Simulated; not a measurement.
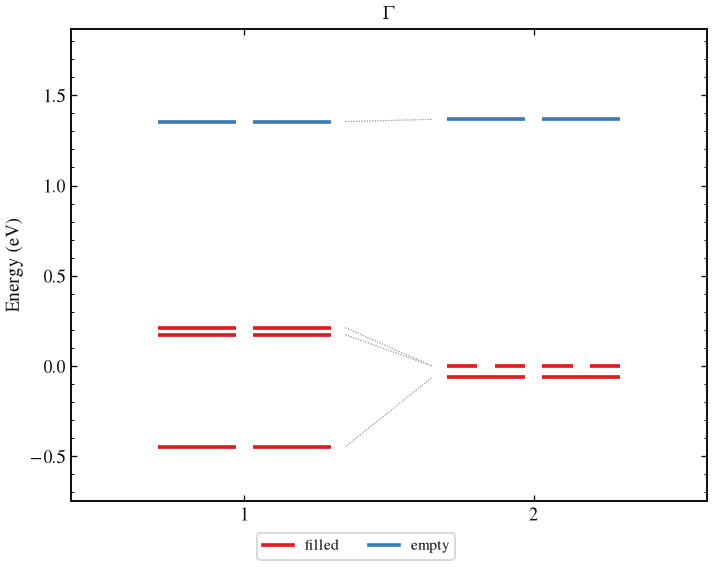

Levels at Γ, each bar one state with spin counted. Zero is the valence top without spin-orbit coupling, and the two sets are aligned on the mean of the six top valence states at Γ.

System: wurtzite AgI, space group P6_3mc, 4 atoms in the cell, relaxed with r2SCAN; a = 4.651 Å, c = 7.599 Å (hexagonal axes). Run without spin-orbit coupling: PBE, built-in PAW set, 6×6×4 k mesh, 420 eV cutoff, Fermi-Dirac smearing of 0.02 eV. Run with it: PBE, built-in PAW set, 6×6×4 k mesh, 420 eV cutoff, fixed occupations. Neither carries moments.

Which column includes spin-orbit coupling?

Answer. Column 1: it splits levels that are degenerate in column 2.

How does spin-orbit coupling change the valence top at Γ?

Answer. Without it a twofold level lies 0.061 eV above a single one. The coupling mixes them into three pairs, the lower two 0.039 and 0.659 eV under the top one.

What happens to the direct gaps?

Answer. The vertical gap goes from 1.37 to 1.14 eV at Γ.

And the smallest gap over all k points computed?

Answer. It narrows from 1.37 eV (valence top at Γ, conduction bottom at Γ) to 1.14 eV.

LDA, GGA and most meta-GGA functionals understate gaps.

Of two timed runs behind this (inputs of 4 atoms), the shorter took 12 s of wall time and the longer 60 s, on 2 to 4 threads of Arm Neoverse V1 or Intel Xeon at 2.5 GHz (Skylake/Cascade Lake). Among them: PBE single point, 12 s on 4 threads. The hosts were shared, so the times are rough. The program was a development build.
